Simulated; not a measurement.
**BiClO: molecular dynamics (part 1 of 2)**

System: BiClO (P4/nmm, 6 atoms in the cell).
Method: DFT, PBE, plane waves, PAW, Ueff = 40 eV on Cl p, no spin polarisation.

The structure is a generated one, with these elements put on the sites of a known structure type; it need not be a known phase. Some settings of this run were made unusual or wrong on purpose.

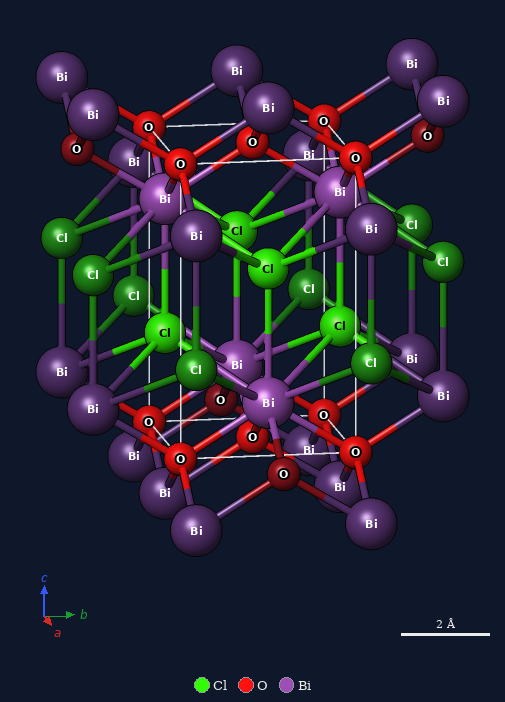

Fig. 1: The structure as given in the input (ball-and-stick view of the cell of the calculation, seen slightly off an axis; neighbours outside the cell are drawn fainter).

What the run reported:

- outcome: finished
- mean temperature over the second half: 107 K
- trajectory: 8 steps, 8 fs
- ensemble: nve
- temperature in the input: 100.0 K
- time step: 1.0 fs
- space group of the start (tolerance 0.01 Å): P4/nmm (129)
- electrons treated: 56
- potential energy (free energy of the electrons) (last step): −28082.2372 eV
- Fermi energy (last step): 7.756 eV
- largest force (length of the vector) (last step): 1.966 eV/Å
- hardware: 2 threads of an Arm (aarch64) CPU, shared host
- wall time: 47 s (CPU time 92 s)
- peak memory: 0.44 GiB

Diagnosis:

The input was spoiled on purpose: an enormous or negative U (`hamiltonian.hubbard`). Such a U lies far outside the physical range. The run converged all the same; its numbers are those of the faulty input and shouldn't be used. So short a trajectory is not equilibrated.

The input:
```yaml
crystal:
  lattice:
    - [4.073032, 0.0, 0.0]
    - [0.0, 4.073032, 0.0]
    - [0.0, 0.0, 6.90379]
  atoms:
    - { symbol: Cl, position: [0.0, 0.5, 0.635] }
    - { symbol: Cl, position: [0.5, 0.0, 0.365] }
    - { symbol: O, position: [0.0, 0.0, 0.0] }
    - { symbol: O, position: [0.5, 0.5, 0.0] }
    - { symbol: Bi, position: [0.0, 0.5, 0.18] }
    - { symbol: Bi, position: [0.5, 0.0, 0.82] }
kpoints:
  mp_grid: { grid: [4, 4, 2] }
magnetization:
  spin_polarized: false
scf:
  occupations: { method: cold, width: 0.15 }
  max_iter: 100
hamiltonian:
  pseudopotentials: { kind: paw }
  xc: pbe
  hubbard: { sites: [{ species: Cl, l: p, u_eff: 40.0 }] }
basis:
  ecutwfc: 420
md:
  timestep: 1.0
  n_steps: 8
  ensemble: nve
  temperature: 100.0
  initial_velocities: maxwell_boltzmann
  seed: 151411
```

Command:
```bash
dft run input.yaml --threads 2 --pin off --max-ram 2560MiB --backend cpu --events-out ev --progress --plain --runs-dir out
```

What the program printed:
```
Warning: md: disabling space-group detection — thermal motion breaks the input geometry's symmetry, so no spatial operation reduces the k-mesh or symmetrises the density; time reversal is kept, so that k and −k are solved as one point where they differ and the mesh holds both, and exact exchange and, on two spinor components, a DFT+U term hold to it where the run has them: on two components no moment then forms, and a state that bears one, which a typed moment (crystal.atoms[].spin; refused beside efield: under a hybrid functional) reaches, can lie lower, under hf by electronvolts; crystal.symmetry.detect: false (a key that needs symmetry detection or time reversal refuses this as the deck is read) with time_reversal: false beside it drops time reversal too
Cl: projections on atomic orbitals take those of the free atom [Ne] 3s2 3p5, of charge +0.00 (hamiltonian.pseudopotentials.projection_atoms); the dataset's partial waves leave at most 2.1e-7 of an orbital's norm unspanned inside its sphere
O: projections on atomic orbitals take those of the free atom [He] 2s2 2p4, of charge +0.00 (hamiltonian.pseudopotentials.projection_atoms); the dataset's partial waves leave at most 1.9e-8 of an orbital's norm unspanned inside its sphere
Bi: projections on atomic orbitals take those of the free atom [Xe 4f14] 5d10 6s2 6p3, of charge +0.00 (hamiltonian.pseudopotentials.projection_atoms); the dataset's partial waves leave at most 4.7e-5 of an orbital's norm unspanned inside its sphere
Engine: dft, aarch64-unknown-linux-gnu
Pseudopotentials: kind: paw
Pseudopotential: Cl, paw, valence charge 7, recommended cutoff 420 eV (normal), Cl.paw
Pseudopotential: O, paw, valence charge 6, recommended cutoff 420 eV (normal), O.paw
Pseudopotential: Bi, paw, valence charge 15, recommended cutoff 420 eV (normal), Bi.paw
Functional definition: PBE
  parameter kappa = 0.804
  parameter beta = 0.06672455060314922
  exchange = pbe_x(kappa = kappa, mu = beta*pi^2/3)
  correlation = pbe_c(beta = beta)
Crystal: 6 atoms, lattice volume = 114.531 Å³
Basis set: ecut = 420 eV, 2239 PW (Γ), exchange–correlation on 60×60×96 points (8 copies of the dense FFT grid, shifted against one another)
Bands: 34, of which v1, the nominal top of the filled ones, is band 28 counted from 1 (27 counted from 0)
Symmetry: 1 space group operations
k-points: 20 of 32 (time reversal used)
Non-local potential: Cl, projectors of the file, l = 0: 2, l = 1: 2, l = 2: 2
Non-local potential: O, projectors of the file, l = 0: 2, l = 1: 2, l = 2: 1
Non-local potential: Bi, projectors of the file, l = 0: 2, l = 1: 2, l = 2: 2, l = 3: 2
PAW form: soft (Blöchl's): semilocal exchange-correlation on the pseudo side does not see the compensation charge
PAW one-centre angular grid: Cl, 110 points (default); XC on 64 Gauss nodes
PAW one-centre angular grid: O, 110 points (default); XC on 64 Gauss nodes
PAW one-centre angular grid: Bi, 590 points (default); XC on 64 Gauss nodes
Initial density: superposition of atomic densities (chi_scale 0.1, normalization cell, long waves of neutral atoms under a Hubbard term (reshape's long-wave potential 0.02 eV rms, cloud 2.50 Å wide))
Initial wavefunctions: pseudopotential atomic-orbital guess
Functional: x = pbe(κ = 0.804, μ = 0.2195149727645171), c = pbe(β = 0.06672455060314922)
SCF iter   1: F=—  HF=-28077.963438 eV  |F-HF|=—  |Δ(HF+E_count)|=         —  Δρ=5.13e-2  dr2=4.19e0  ethr=3.10e-3  ⟨swp⟩=6.5  Hψ=2591  notcnv=0
preconditioner: auto → Resta (q_TF=auto, 2.422 Å⁻¹)  ε∞=2.9  [insulator: Δε(μ)=3.042 eV  Ē_g=18.989 eV  σ=0.150 eV  W_gap=1.00  n_scr=36 (ndim 8)  ℏωp=26.0 eV  f_vac=0.002  D(μ)=-0.00/eV (n_scr^D=0)  ε∞_Penn≈2.9]
SCF iter   2: F=—  HF=-28081.127489 eV  |F-HF|=—  |Δ(HF+E_count)|=    3.16e0  S|Δr|=    0.00e0  Δρ=2.78e-2  dr2=1.28e0  ethr=3.10e-3  ⟨swp⟩=2.6  Hψ=1359  notcnv=0  defer=38
SCF iter   3: F=—  HF=-28082.240818 eV  |F-HF|=—  |Δ(HF+E_count)|=    1.11e0  S|Δr|=    0.00e0  Δρ=1.06e-2  dr2=1.32e-1  ethr=2.28e-3  ⟨swp⟩=3.0  Hψ=1135  notcnv=0  defer=38
SCF iter   4: F=—  HF=-28082.243444 eV  |F-HF|=—  |Δ(HF+E_count)|=   2.63e-3  S|Δr|=    0.00e0  Δρ=9.13e-3  dr2=9.52e-2  ethr=2.37e-4  ⟨swp⟩=2.0  Hψ=1056  notcnv=0  defer=38
SCF iter   5: F=—  HF=-28082.229348 eV  |F-HF|=—  |Δ(HF+E_count)|=   1.41e-2  S|Δr|=    0.00e0  Δρ=1.89e-3  dr2=3.76e-3  ethr=1.70e-4  ⟨swp⟩=1.8  Hψ=840  notcnv=0  defer=34
SCF iter   6: F=—  HF=-28082.230203 eV  |F-HF|=—  |Δ(HF+E_count)|=   8.55e-4  S|Δr|=    0.00e0  Δρ=3.03e-4  dr2=1.16e-4  ethr=6.71e-6  ⟨swp⟩=3.0  Hψ=1223  notcnv=0  defer=34
SCF iter   7: F=—  HF=-28082.230300 eV  |F-HF|=—  |Δ(HF+E_count)|=   9.67e-5  S|Δr|=    0.00e0  Δρ=7.12e-5  dr2=6.13e-6  ethr=2.08e-7  ⟨swp⟩=2.0  Hψ=998  notcnv=0  defer=34
SCF iter   8: F=—  HF=-28082.230300 eV  |F-HF|=—  |Δ(HF+E_count)|=   3.09e-7  S|Δr|=    0.00e0  Δρ=4.41e-5  dr2=2.01e-6  ethr=1.09e-8  ⟨swp⟩=2.1  Hψ=1060  notcnv=0  defer=34
SCF iter   9: F=—  HF=-28082.230299 eV  |F-HF|=—  |Δ(HF+E_count)|=   2.16e-7  S|Δr|=    0.00e0  Δρ=1.68e-5  dr2=2.91e-7  ethr=3.60e-9  ⟨swp⟩=2.0  Hψ=876  notcnv=0  defer=34
SCF iter  10: F=-28082.230300 eV  HF=-28082.230300 eV  |F-HF|=1.84e-8  |Δ(HF+E_count)|=   5.43e-8  S|Δr|=    0.00e0  Δρ=4.37e-6  dr2=1.87e-8  ethr=1.79e-10  ⟨swp⟩=4.6  Hψ=2418  notcnv=0
SCF 1 converged in 10 iterations: F = -28082.230300 eV  dr2 = 1.87e-8
  greatest PAW one-centre occupation: 0.991 electrons in one spin orbital (limit 2), on the Bi atom at site 5 (counted from 0), in its partial waves of l = 2
md step     0: t =     0.00 fs  T =   100.0 K  F+E_penalty+E_count = -28082.23029956 eV  E_kin = 0.064630 eV  conserved = -28082.16566956 eV  (10 SCF iters)
Initial density: handed on by an earlier stage of this run
Initial wavefunctions: those handed on with the density
iter 1 solved again at ethr=1.03e-7 eV; its pass at ethr=3.10e-3 eV (dr2=5.76e-5 eV) is discarded
SCF iter   1: F=—  HF=-28082.230760 eV  |F-HF|=—  |Δ(HF+E_count)|=         —  Δρ=2.70e-4  dr2=5.86e-5  ethr=1.03e-7  ⟨swp⟩=2.3  Hψ=2809  notcnv=0
preconditioner: auto → Resta (q_TF=auto, 2.422 Å⁻¹)  ε∞=2.8  [insulator: Δε(μ)=3.181 eV  Ē_g=19.559 eV  σ=0.150 eV  W_gap=1.00  n_scr=36 (ndim 8)  ℏωp=26.0 eV  f_vac=0.021  D(μ)=0.00/eV (n_scr^D=0)  ε∞_Penn≈2.8]
SCF iter   2: F=—  HF=-28082.230749 eV  |F-HF|=—  |Δ(HF+E_count)|=   1.08e-5  S|Δr|=    0.00e0  Δρ=1.39e-4  dr2=1.71e-5  ethr=1.03e-7  ⟨swp⟩=1.0  Hψ=680  notcnv=0
SCF iter   3: F=—  HF=-28082.230746 eV  |F-HF|=—  |Δ(HF+E_count)|=   3.39e-6  S|Δr|=    0.00e0  Δρ=2.39e-5  dr2=6.44e-7  ethr=3.06e-8  ⟨swp⟩=2.8  Hψ=1036  notcnv=0
SCF iter   4: F=—  HF=-28082.230746 eV  |F-HF|=—  |Δ(HF+E_count)|=   1.01e-7  S|Δr|=    0.00e0  Δρ=2.37e-5  dr2=6.17e-7  ethr=1.79e-10  ⟨swp⟩=5.0  Hψ=2620  notcnv=0
SCF iter   5: F=-28082.230746 eV  HF=-28082.230746 eV  |F-HF|=1.90e-8  |Δ(HF+E_count)|=   9.46e-8  S|Δr|=    0.00e0  Δρ=5.88e-6  dr2=3.83e-8  ethr=1.79e-10  ⟨swp⟩=3.0  Hψ=2325  notcnv=0
SCF 2 converged in 5 iterations: F = -28082.230746 eV  dr2 = 3.83e-8
  greatest PAW one-centre occupation: 0.991 electrons in one spin orbital (limit 2), on the Bi atom at site 4 (counted from 0), in its partial waves of l = 2
md step     1: t =     1.00 fs  T =   100.7 K  F+E_penalty+E_count = -28082.23074602 eV  E_kin = 0.065076 eV  conserved = -28082.16566954 eV  (5 SCF iters)
iter 1 solved again at ethr=1.04e-7 eV; its pass at ethr=3.10e-3 eV (dr2=5.81e-5 eV) is discarded
SCF iter   1: F=—  HF=-28082.231315 eV  |F-HF|=—  |Δ(HF+E_count)|=         —  Δρ=2.69e-4  dr2=5.89e-5  ethr=1.04e-7  ⟨swp⟩=2.0  Hψ=2731  notcnv=0
preconditioner: auto → Resta (q_TF=auto, 2.422 Å⁻¹)  ε∞=2.8  [insulator: Δε(μ)=3.183 eV  Ē_g=19.559 eV  σ=0.150 eV  W_gap=1.00  n_scr=36 (ndim 8)  ℏωp=26.0 eV  f_vac=0.021  D(μ)=0.00/eV (n_scr^D=0)  ε∞_Penn≈2.8]
SCF iter   2: F=—  HF=-28082.231305 eV  |F-HF|=—  |Δ(HF+E_count)|=   1.08e-5  S|Δr|=    0.00e0  Δρ=1.39e-4  dr2=1.74e-5  ethr=1.04e-7  ⟨swp⟩=1.0  Hψ=680  notcnv=0
SCF iter   3: F=—  HF=-28082.231301 eV  |F-HF|=—  |Δ(HF+E_count)|=   3.42e-6  S|Δr|=    0.00e0  Δρ=2.13e-5  dr2=5.14e-7  ethr=3.10e-8  ⟨swp⟩=2.8  Hψ=1036  notcnv=0
SCF iter   4: F=—  HF=-28082.231301 eV  |F-HF|=—  |Δ(HF+E_count)|=   1.22e-7  S|Δr|=    0.00e0  Δρ=2.22e-5  dr2=5.45e-7  ethr=1.79e-10  ⟨swp⟩=5.0  Hψ=2603  notcnv=0
SCF iter   5: F=-28082.231301 eV  HF=-28082.231301 eV  |F-HF|=8.62e-9  |Δ(HF+E_count)|=   8.46e-8  S|Δr|=    0.00e0  Δρ=4.72e-6  dr2=2.31e-8  ethr=1.79e-10  ⟨swp⟩=3.0  Hψ=2459  notcnv=0
SCF 3 converged in 5 iterations: F = -28082.231301 eV  dr2 = 2.31e-8
md step     2: t =     2.00 fs  T =   101.5 K  F+E_penalty+E_count = -28082.23130113 eV  E_kin = 0.065632 eV  conserved = -28082.16566946 eV  (5 SCF iters)
iter 1 solved again at ethr=1.03e-7 eV; its pass at ethr=3.10e-3 eV (dr2=5.79e-5 eV) is discarded
SCF iter   1: F=—  HF=-28082.231982 eV  |F-HF|=—  |Δ(HF+E_count)|=         —  Δρ=2.69e-4  dr2=5.87e-5  ethr=1.03e-7  ⟨swp⟩=2.0  Hψ=2735  notcnv=0
preconditioner: auto → Resta (q_TF=auto, 2.422 Å⁻¹)  ε∞=2.8  [insulator: Δε(μ)=3.185 eV  Ē_g=19.559 eV  σ=0.150 eV  W_gap=1.00  n_scr=36 (ndim 8)  ℏωp=26.0 eV  f_vac=0.021  D(μ)=0.00/eV (n_scr^D=0)  ε∞_Penn≈2.8]
SCF iter   2: F=—  HF=-28082.231971 eV  |F-HF|=—  |Δ(HF+E_count)|=   1.08e-5  S|Δr|=    0.00e0  Δρ=1.38e-4  dr2=1.74e-5  ethr=1.03e-7  ⟨swp⟩=1.0  Hψ=680  notcnv=0
SCF iter   3: F=—  HF=-28082.231968 eV  |F-HF|=—  |Δ(HF+E_count)|=   3.06e-6  S|Δr|=    0.00e0  Δρ=4.68e-5  dr2=2.53e-6  ethr=3.10e-8  ⟨swp⟩=2.1  Hψ=1032  notcnv=0
SCF iter   4: F=—  HF=-28082.231967 eV  |F-HF|=—  |Δ(HF+E_count)|=   3.31e-7  S|Δr|=    0.00e0  Δρ=2.04e-5  dr2=4.40e-7  ethr=4.52e-9  ⟨swp⟩=2.0  Hψ=910  notcnv=0
SCF iter   5: F=-28082.231967 eV  HF=-28082.231967 eV  |F-HF|=2.40e-9  |Δ(HF+E_count)|=   2.94e-8  S|Δr|=    0.00e0  Δρ=5.02e-6  dr2=2.53e-8  ethr=1.79e-10  ⟨swp⟩=4.3  Hψ=2246  notcnv=0
SCF 4 converged in 5 iterations: F = -28082.231967 eV  dr2 = 2.53e-8
md step     3: t =     3.00 fs  T =   102.6 K  F+E_penalty+E_count = -28082.23196745 eV  E_kin = 0.066298 eV  conserved = -28082.16566923 eV  (5 SCF iters)
iter 1 solved again at ethr=1.03e-7 eV; its pass at ethr=3.10e-3 eV (dr2=5.79e-5 eV) is discarded
SCF iter   1: F=—  HF=-28082.232764 eV  |F-HF|=—  |Δ(HF+E_count)|=         —  Δρ=2.67e-4  dr2=5.86e-5  ethr=1.03e-7  ⟨swp⟩=2.0  Hψ=2749  notcnv=0
preconditioner: auto → Resta (q_TF=auto, 2.422 Å⁻¹)  ε∞=2.8  [insulator: Δε(μ)=3.186 eV  Ē_g=19.559 eV  σ=0.150 eV  W_gap=1.00  n_scr=36 (ndim 8)  ℏωp=26.0 eV  f_vac=0.021  D(μ)=-0.00/eV (n_scr^D=0)  ε∞_Penn≈2.8]
SCF iter   2: F=—  HF=-28082.232753 eV  |F-HF|=—  |Δ(HF+E_count)|=   1.07e-5  S|Δr|=    0.00e0  Δρ=1.38e-4  dr2=1.74e-5  ethr=1.03e-7  ⟨swp⟩=1.0  Hψ=680  notcnv=0
SCF iter   3: F=—  HF=-28082.232750 eV  |F-HF|=—  |Δ(HF+E_count)|=   3.22e-6  S|Δr|=    0.00e0  Δρ=3.83e-5  dr2=1.71e-6  ethr=3.12e-8  ⟨swp⟩=2.8  Hψ=1036  notcnv=0
SCF iter   4: F=—  HF=-28082.232750 eV  |F-HF|=—  |Δ(HF+E_count)|=   1.33e-7  S|Δr|=    0.00e0  Δρ=2.25e-5  dr2=5.53e-7  ethr=3.04e-9  ⟨swp⟩=2.0  Hψ=912  notcnv=0
SCF iter   5: F=-28082.232750 eV  HF=-28082.232750 eV  |F-HF|=1.75e-8  |Δ(HF+E_count)|=   5.84e-8  S|Δr|=    0.00e0  Δρ=6.42e-6  dr2=4.63e-8  ethr=1.79e-10  ⟨swp⟩=3.0  Hψ=2599  notcnv=0
SCF 5 converged in 5 iterations: F = -28082.232750 eV  dr2 = 4.63e-8
md step     4: t =     4.00 fs  T =   103.8 K  F+E_penalty+E_count = -28082.23275006 eV  E_kin = 0.067081 eV  conserved = -28082.16566884 eV  (5 SCF iters)
iter 1 solved again at ethr=1.03e-7 eV; its pass at ethr=3.10e-3 eV (dr2=5.75e-5 eV) is discarded
```
